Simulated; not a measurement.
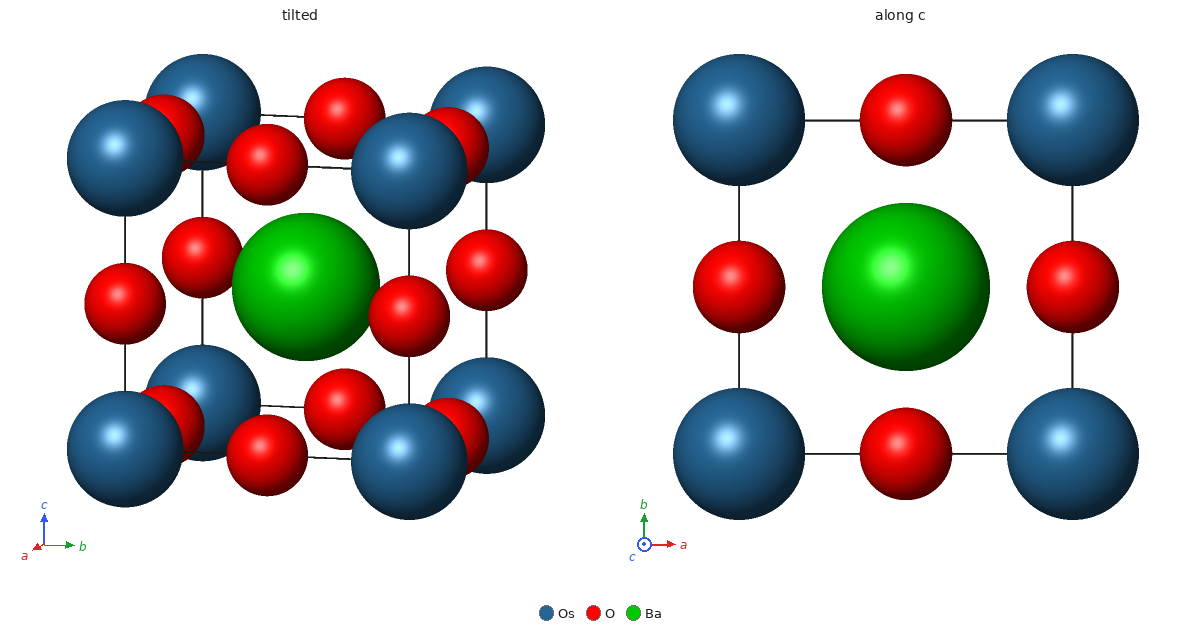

Drawn in the spheres-only manner and seen slightly off an axis and along the c axis. The wireframe shows the conventional unit cell. Cell: a = 3.95 Å, b = 3.95 Å, c = 3.95 Å, α = 90.00°, β = 90.00°, γ = 90.00°.

The geometry is that of a generated cell, made by putting these elements into a known structure type (the compound may or may not exist in this form), without relaxation. A calculation with the program used it as input.

**Explain the picture.**

The solid is BaOsO$_{3}$. Its lattice is primitive cubic, its space group Pm-3m (No. 221). Its structure type: cubic perovskite. The cell has 5 atoms, namely 1 Ba, 1 Os, 3 O. Each Os is bonded to six O in an octahedral arrangement at about 2.0 Å. The neighbours of O are four Ba and two Os in a distorted octahedral arrangement (about 2.8 Å to Ba, 2.0 Å to Os). About every Ba there are twelve O in a cuboctahedral arrangement at about 2.8 Å.

Setup: unnamed code, DFT, PAW plane waves, r2SCAN+U, spin-orbit; plane waves to 500 eV, a 5×5×5 k-point grid, Gaussian smearing of 0.08 eV, U_eff = 2.79 eV on Os d, no moments seeded, so the run stays non-magnetic, spinor wavefunctions.

**Metal or not?**

No gap: in this calculation bands cross the Fermi level.

**Give the Bader charge of each element.**

Ba +1.58 e; Os +2.01 e; O -1.20 e.

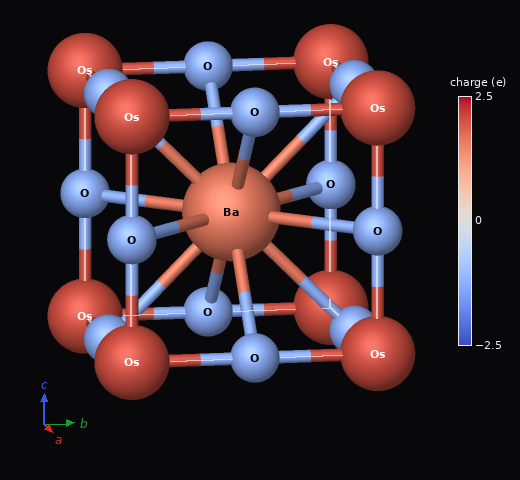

The atoms coloured by those charges. The run's cell of 5 atoms is drawn.

**Does the calculation find this structure at rest?**

No. All forces vanish to within 0.01 eV/Å. The pressure is 13.6 GPa, so the cell would expand.

Time and hardware: the run behind this (5 atoms in its input) took 45 s of wall time on 2 threads (processor not recorded). The program was a development build.
